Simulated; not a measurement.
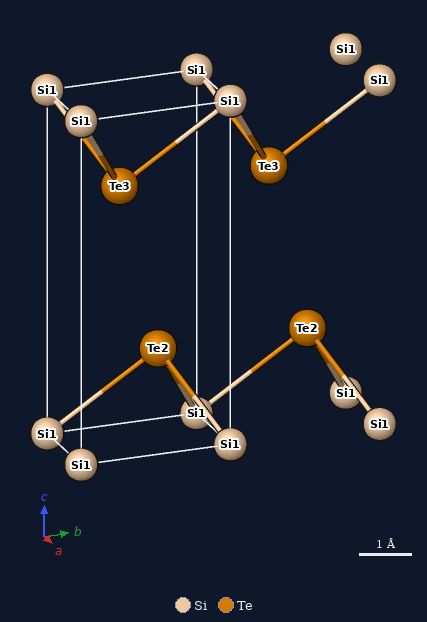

The structure as given in the input (ball-and-stick view of the cell of the calculation, repeated 1 × 2 × 1, seen slightly off an axis; atoms are numbered from 1 in the order of the input). Near neighbours in the crystal (not all of them lie inside the picture): Si has 6 Te at 2.71 Å; Te has 3 Si at 2.71 Å.

Band-structure calculation, with input and output: SiTe₂

- system: SiTe₂ (P-3m1, 3 atoms in the cell)
- method: DFT, PBE, plane waves, PAW, no spin polarisation

The structure was built on a prototype by a generator. The geometry comes from this level: r2scan-rvv10. Figures and captions count atoms from 1; the log counts them from 0 in places.

### Output
```
scf.n_extra_bands = 4 over 18 filled bands (N_el = 36.0): the run solves 22 bands
Engine: dft, aarch64-unknown-linux-gnu
Pseudopotentials: kind: paw
Pseudopotential: Si, paw, valence charge 4, recommended cutoff 420 eV (normal), Si.paw
Pseudopotential: Te, paw, valence charge 16, recommended cutoff 420 eV (normal), Te.paw
Functional definition: PBE
  parameter kappa = 0.804
  parameter beta = 0.06672455060314922
  exchange = pbe_x(kappa = kappa, mu = beta*pi^2/3)
  correlation = pbe_c(beta = beta)
Crystal: 3 atoms, lattice volume = 83.763 Å³
Basis set: ecut = 420 eV, 1619 PW (Γ), exchange–correlation on 54×54×96 points (8 copies of the dense FFT grid, shifted against one another)
Bands: 22, of which v1, the nominal top of the filled ones, is band 18 counted from 1 (17 counted from 0)
Symmetry: 12 space group operations
Space group: P-3m1 (ITA 164), of the structure as read, at distance tolerance 4.4e-5 Å
k-points: 69 of 576
Non-local potential: Si, projectors of the file, l = 0: 2, l = 1: 2, l = 2: 2
Non-local potential: Te, projectors of the file, l = 0: 2, l = 1: 2, l = 2: 2, l = 3: 2
PAW form: soft (Blöchl's): semilocal exchange-correlation on the pseudo side does not see the compensation charge
PAW one-centre angular grid: Si, 110 points (default); XC on 64 Gauss nodes
PAW one-centre angular grid: Te, 590 points (default); XC on 64 Gauss nodes
Initial density: superposition of atomic densities (neutral atoms: chi_scale 0, normalization atom), corrected by the library's trained network
Initial wavefunctions: pseudopotential atomic-orbital guess
Functional: x = pbe(κ = 0.804, μ = 0.2195149727645171), c = pbe(β = 0.06672455060314922)
SCF iter   1: F=—  HF=-14595.563892 eV  |F-HF|=—  |Δ(HF+E_count)|=         —  Δρ=1.75e-3  dr2=2.55e-3  ethr=1.77e-3  ⟨swp⟩=7.2  Hψ=7945  notcnv=0
preconditioner: auto → LDOS  [metal: Δε(μ)=0.019 eV  Ē_g=8.485 eV  σ=0.020 eV  W_gap=0.24  n_scr=22 (ndim 8)  ℏωp=16.2 eV  f_vac=0.023  D(μ)=1.33/eV (n_scr^D=2)  β→1.0]
SCF iter   2: F=—  HF=-14595.563698 eV  |F-HF|=—  |Δ(HF+E_count)|=   1.94e-4  Δρ=7.15e-4  dr2=3.53e-4  ethr=7.08e-6  ⟨swp⟩=2.1  Hψ=3597  notcnv=0
SCF iter   3: F=—  HF=-14595.563540 eV  |F-HF|=—  |Δ(HF+E_count)|=   1.57e-4  Δρ=1.65e-4  dr2=3.09e-5  ethr=9.81e-7  ⟨swp⟩=2.0  Hψ=2761  notcnv=0
SCF iter   4: F=—  HF=-14595.563545 eV  |F-HF|=—  |Δ(HF+E_count)|=   4.38e-6  Δρ=4.99e-5  dr2=3.70e-6  ethr=8.58e-8  ⟨swp⟩=2.0  Hψ=2763  notcnv=0
SCF iter   5: F=—  HF=-14595.563545 eV  |F-HF|=—  |Δ(HF+E_count)|=   2.19e-7  Δρ=2.29e-5  dr2=7.88e-7  ethr=1.03e-8  ⟨swp⟩=2.0  Hψ=2764  notcnv=0
SCF iter   6: F=-14595.563545 eV  HF=-14595.563545 eV  |F-HF|=1.84e-8  |Δ(HF+E_count)|=   1.40e-7  Δρ=6.17e-6  dr2=4.26e-8  ethr=2.78e-10  ⟨swp⟩=7.5  Hψ=10944  notcnv=0
SCF 1 converged in 6 iterations: F = -14595.563545 eV  dr2 = 4.26e-8
  greatest PAW one-centre occupation: 0.998 electrons in one spin orbital (limit 2), on the Te atom at site 2 (counted from 0), in its partial waves of l = 2
```

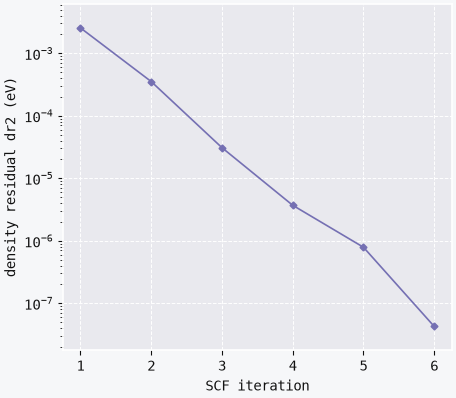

Convergence of the self-consistent field: density residual dr2 against the SCF iteration. The residual falls at every step.

```
NSCF: frozen V_eff on 93 k-points
SCF converged after 6 iterations
Free energy (F): -14595.563545 eV
Harris-Foulkes:  -14595.563545 eV  (|F-HF|=1.84e-8)
Internal energy: -14595.561770 eV  (E = F + TS)
E sigma→0 (E₀):  -14595.562657 eV
Entropy (-TS):   -0.001775 eV (-0.592 meV/atom)
Fermi energy:    8.550391 eV
--- Per-component energies (eV) ---
  E_band       = -510.400078
  E_kinetic    = 402.394389
  E_local      = -2676.929663  (includes V_loc(G=0)·N_el)
  E_nonlocal   = -595.849044
  E_hartree    = 1688.882154
  E_xc         = -304.071629
  E_vxc        = -255.492379  (∫ρ·V_xc dr)
  E_paw        = -9837.155025  (= ΣΔE_a)
  E_vpaw       = -762.288021  (= ΣTr[D̂ρ^β])
  E_aug_tail   = -0.000379  (compensation charges beyond the density's cutoff)
  E_ewald      = -3272.832572
  E_smearing   = -0.001775  (= −TS)
  E_closure    = 0.000000  (closes the sum)
  Σ components = -14595.563545   (vs F -14595.563545, Δ=0.00e0)
--- Forces (eV/Å), atoms counted from 1 ---
  atom   1  Si    -0.00000000     0.00000000    -0.00000000
  atom   2  Te    -0.00000000    -0.00000000     0.14251788
  atom   3  Te     0.00000000     0.00000000    -0.14251788
  max |Σ_I F_I| component: 5.78e-19 eV/Å
--- Stress (GPa, compression-positive) ---
        1.078548       0.000000       0.000000
       -0.000000       1.078548       0.000000
        0.000000       0.000000       1.993310
  P = ⅓ Tr σ = 1.3835 GPa (13.835 kbar)
--- Band table (eV; the first three rows and the last of 69) ---
  k-point 0: bands = ["-28.1321", "-28.1321", "-28.1318", "-28.1318", "-28.0942", "-28.0942", "-28.0912", "-28.0912", "-28.0841", "-28.0822", "-4.9891", "-2.9401", "1.8692", "7.7906", "7.9191", "7.9191", "8.4436", "8.4436", "9.5178", "11.7488", "11.8833", "11.8833"]
  k-point 1: bands = ["-28.1322", "-28.1322", "-28.1318", "-28.1318", "-28.0939", "-28.0939", "-28.0914", "-28.0914", "-28.0839", "-28.0824", "-4.9329", "-3.1014", "2.3218", "6.6697", "7.9004", "7.9004", "8.4941", "8.4941", "10.1091", "11.6359", "11.7659", "11.7659"]
  k-point 2: bands = ["-28.1322", "-28.1322", "-28.1318", "-28.1318", "-28.0936", "-28.0936", "-28.0918", "-28.0918", "-28.0835", "-28.0828", "-4.8692", "-3.2611", "2.9184", "5.6893", "7.8841", "7.8841", "8.5436", "8.5436", "10.4207", "11.5481", "11.6529", "11.6529"]
  k-point 68: bands = ["-28.1278", "-28.1272", "-28.1267", "-28.1267", "-28.0969", "-28.0953", "-28.0953", "-28.0934", "-28.0777", "-28.0777", "-2.0948", "-2.0948", "0.3619", "3.7883", "3.7883", "4.0614", "7.5921", "7.5921", "9.6670", "11.8030", "11.8030", "12.2968"]
```

### File rho_z.tsv
```
# z_ang	rho[e/angstrom^3]
# format = dft-planar-average/11
# lattice	3.782858826	0.000000000	0.000000000
# lattice	-1.891429413	3.276051842	0.000000000
# lattice	0.000000000	0.000000000	6.758976257
# sites	3
# site	14	0.000000000	0.000000000	0.000000000
# site	52	-0.000000000	2.184034561	1.611868146
# site	52	1.891429413	1.092017281	5.147108112
0.000000	1.951284e-1
0.140812	2.003578e-1
0.281624	2.152056e-1
0.422436	2.367003e-1
0.563248	2.622820e-1
0.704060	2.902983e-1
0.844872	3.301120e-1
0.985684	4.189994e-1
1.126496	5.927956e-1
1.267308	8.351047e-1
1.408120	1.072822e0
1.548932	1.213299e0
1.689744	1.194976e0
1.830556	1.021985e0
1.971368	7.613517e-1
2.112180	5.047922e-1
2.252992	3.193004e-1
2.393804	2.153107e-1
2.534616	1.579273e-1
2.675428	1.166805e-1
2.816240	8.542440e-2
2.957052	6.332780e-2
3.097864	4.871783e-2
3.238676	4.055723e-2
3.379488	3.786793e-2
3.520300	4.055723e-2
3.661112	4.871783e-2
3.801924	6.332780e-2
3.942736	8.542440e-2
4.083548	1.166805e-1
4.224360	1.579273e-1
4.365172	2.153107e-1
4.505984	3.193004e-1
4.646796	5.047922e-1
4.787608	7.613517e-1
4.928420	1.021985e0
5.069232	1.194976e0
5.210044	1.213299e0
5.350856	1.072822e0
5.491668	8.351047e-1
5.632480	5.927956e-1
5.773292	4.189994e-1
5.914104	3.301120e-1
6.054916	2.902983e-1
6.195728	2.622820e-1
6.336540	2.367003e-1
6.477352	2.152056e-1
6.618164	2.003578e-1
```

### File v_z.tsv
```
# z_ang	v_es[eV]	v_tot[eV]
# format = dft-planar-average/11
# xc	pbe
# density_cutoff_ev	1680
# datasets	Si=:simpson_from_first_knot:soft	Te=:simpson_from_first_knot:soft
# lattice	3.782858826	0.000000000	0.000000000
# lattice	-1.891429413	3.276051842	0.000000000
# lattice	0.000000000	0.000000000	6.758976257
# sites	3
# site	14	0.000000000	0.000000000	0.000000000
# site	52	-0.000000000	2.184034561	1.611868146
# site	52	1.891429413	1.092017281	5.147108112
0.000000	4.408766e-1	-9.853699e0
0.140812	7.357292e-1	-9.552154e0
0.281624	1.535877e0	-8.728719e0
0.422436	2.638953e0	-7.580053e0
0.563248	3.604404e0	-6.617740e0
0.704060	4.025795e0	-6.361190e0
0.844872	4.060181e0	-6.578992e0
0.985684	4.294097e0	-6.617388e0
1.126496	5.160097e0	-6.039446e0
1.267308	6.549588e0	-4.865834e0
1.408120	8.023006e0	-3.489715e0
1.548932	8.992263e0	-2.483053e0
1.689744	9.052869e0	-2.263597e0
1.830556	8.264348e0	-2.760588e0
1.971368	7.136205e0	-3.442277e0
2.112180	6.316348e0	-3.666753e0
2.252992	6.283315e0	-3.010576e0
2.393804	7.178234e0	-1.418200e0
2.534616	8.718716e0	8.088558e-1
2.675428	1.024426e1	3.012227e0
2.816240	1.126330e1	4.656140e0
2.957052	1.188440e1	5.817946e0
3.097864	1.227898e1	6.661948e0
3.238676	1.249339e1	7.180374e0
3.379488	1.256340e1	7.355964e0
3.520300	1.249339e1	7.180374e0
3.661112	1.227898e1	6.661948e0
3.801924	1.188440e1	5.817946e0
3.942736	1.126330e1	4.656140e0
4.083548	1.024426e1	3.012227e0
4.224360	8.718716e0	8.088558e-1
4.365172	7.178234e0	-1.418200e0
4.505984	6.283315e0	-3.010576e0
4.646796	6.316348e0	-3.666753e0
4.787608	7.136205e0	-3.442277e0
4.928420	8.264348e0	-2.760588e0
5.069232	9.052869e0	-2.263597e0
5.210044	8.992263e0	-2.483053e0
5.350856	8.023006e0	-3.489715e0
5.491668	6.549588e0	-4.865834e0
5.632480	5.160097e0	-6.039446e0
5.773292	4.294097e0	-6.617388e0
5.914104	4.060181e0	-6.578992e0
6.054916	4.025795e0	-6.361190e0
6.195728	3.604404e0	-6.617740e0
6.336540	2.638953e0	-7.580053e0
6.477352	1.535877e0	-8.728719e0
6.618164	7.357292e-1	-9.552154e0
```

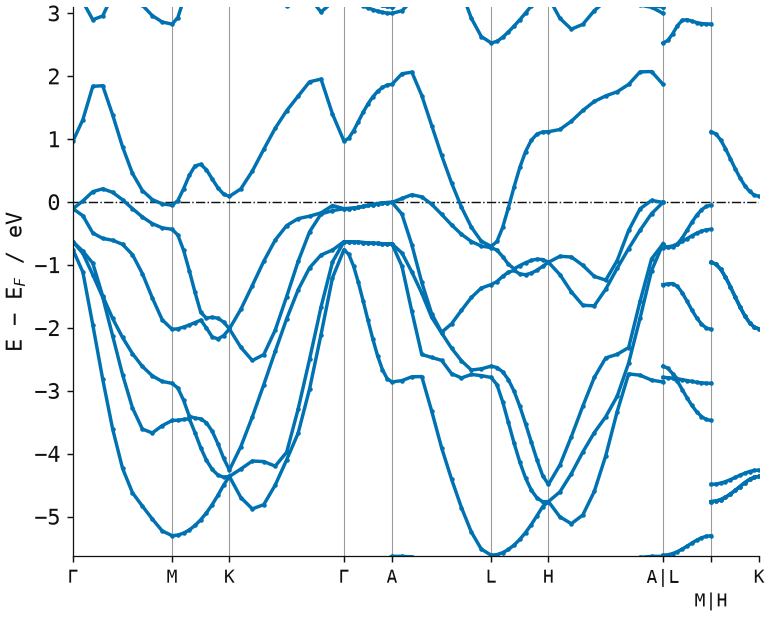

Band structure along Γ–M–K–Γ–A–L–H–A|L–M|H–K, with energies from the Fermi level. Bands cross the Fermi level: a metal at this level of theory.

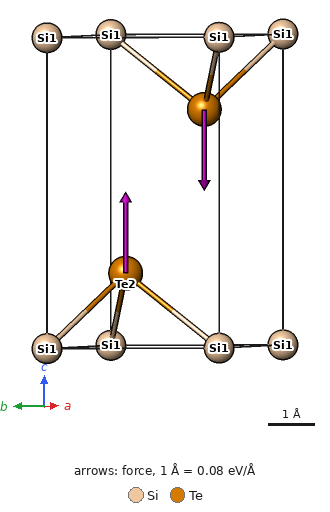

Forces on the atoms as pink arrows (ball-and-stick view of the cell of the calculation, seen at an oblique angle; atoms are numbered from 1 in the order of the input). The largest act on Te2, Te3 (0.14 eV/Å). The geometry is not a stationary point of this energy.

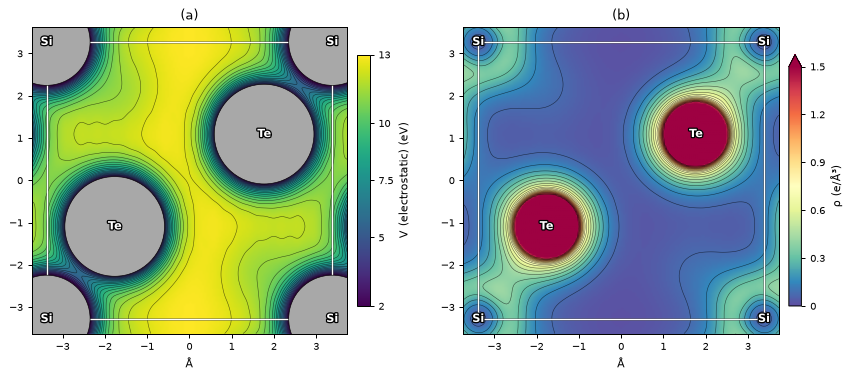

(a) electrostatic potential energy of an electron; (b) valence charge density (pseudo) on the (110) plane of the conventional cell. Grey discs, where drawn, cover atomic cores. The section cuts through Si and Te sites. Si–Te (2.71 Å): the density is about 0.42 e/Å³ at the midpoint. Away from the nuclei the density in this plane falls to 0.01 e/Å³ at its lowest. Outside the cores the potential energy rises away from the atoms and is highest about 2.8 Å from the nearest atoms; outside the discs it spans about 11 eV, and its zero is arbitrary. The fields are those of the smooth PAW valence density.

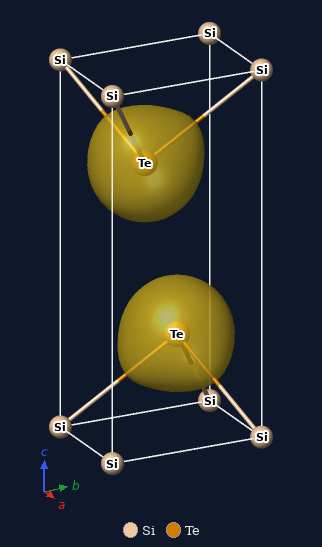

Isosurface of the valence electron density at 0.5 e/Å³ (yellow), seen slightly off an axis. Sticks mark near contacts. The outline is the cell set on symmetry axes. At this value the density breaks into separate islands; it holds about 65 % of the electrons treated as valence. It is pinched off along the Si–Te (2.71 Å) contacts. On the grid the lowest density along these lines, outside the cores, is 0.4 e/Å³ (Si–Te, 2.71 Å).

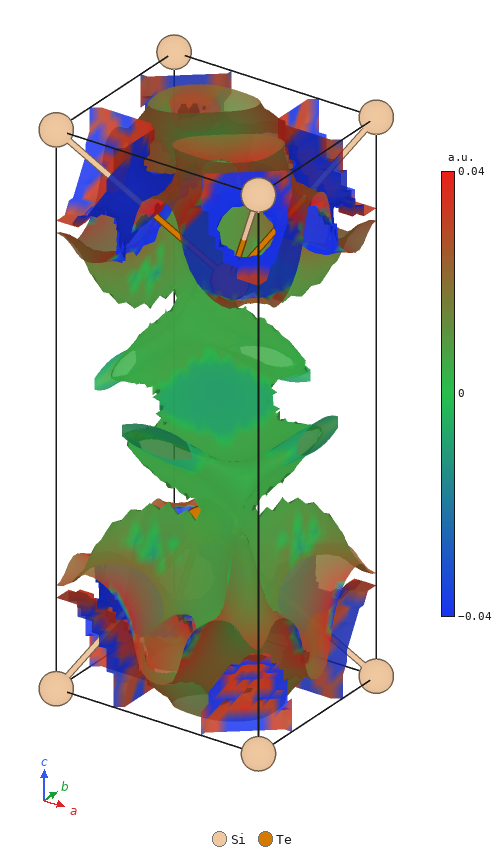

Non-covalent interaction (NCI) plot: the surface where the reduced density gradient is 0.5, for densities under 0.05 a.u., coloured by sign(λ₂)ρ; seen slightly off an axis. The outline is the cell set on symmetry axes. Extended surface: van der Waals contact with attractive (blue) spots.

The run was set up as follows.

### Input
```yaml
crystal:
  lattice:
    - [3.7828588259, 0.0, 0.0]
    - [-1.891429413, 3.2760518421, 0.0]
    - [0.0, 0.0, 6.7589762575]
  atoms:
    - { symbol: Si, position: [0.0, 0.0, 0.0] }
    - { symbol: Te, position: [0.3333333333, 0.6666666667, 0.2384781488] }
    - { symbol: Te, position: [0.6666666667, 0.3333333333, 0.7615218512] }
kpoints:
  mp_grid: { grid: [12, 12, 4] }
  band_path:
    path:
      - [[0.0, 0.0, 0.0], [0.5, 2.997450534683e-17, -3.510319862076e-18], [0.3333333333333, 0.3333333333333, -2.340213241405e-18], [0.0, 0.0, 0.0], [-6.411933512879e-35, -1.797518027716e-35, 0.5], [0.5, 3.0253808331e-17, 0.5], [0.3333333333333, 0.3333333333333, 0.5], [-6.411933512879e-35, -1.797518027716e-35, 0.5]]
      - [[0.5, 3.0253808331e-17, 0.5], [0.5, 2.997450534683e-17, -3.510319862076e-18]]
      - [[0.3333333333333, 0.3333333333333, 0.5], [0.3333333333333, 0.3333333333333, -2.340213241405e-18]]
    npoints: 10
hamiltonian:
  xc: pbe
scf:
  occupations: { method: fermi_dirac, width: 0.02 }
  n_extra_bands: 4
output:
  forces: true
  stress: true
  eigenvalues: true
  write_density: true
  write_potential: true
  elf: true
  volumetric_format: npy
```

Command:
```bash
dft run input.yaml --threads 2 --pin off --max-ram 2211MiB --backend cpu --events-out ev --progress --plain --runs-dir out
```

### Key numbers

```json
{"quantity": "outcome", "value": "converged"}
{"quantity": "space group (tolerance 0.01 Å)", "value": "P-3m1 (164)"}
{"quantity": "electrons treated", "value": "36"}
{"quantity": "free energy", "value": "−14595.5635 eV"}
{"quantity": "Fermi energy", "value": "8.550 eV"}
{"quantity": "band gap", "value": "none (metallic)"}
{"quantity": "pressure", "value": "1.38 GPa"}
{"quantity": "largest force (length of the vector)", "value": "0.143 eV/Å"}
{"quantity": "hardware", "value": "2 threads of Arm Neoverse V1, 24 GiB of memory available, shared host"}
{"quantity": "wall time", "value": "6.1 s (CPU time 12 s)"}
{"quantity": "peak memory", "value": "0.4 GiB"}
```
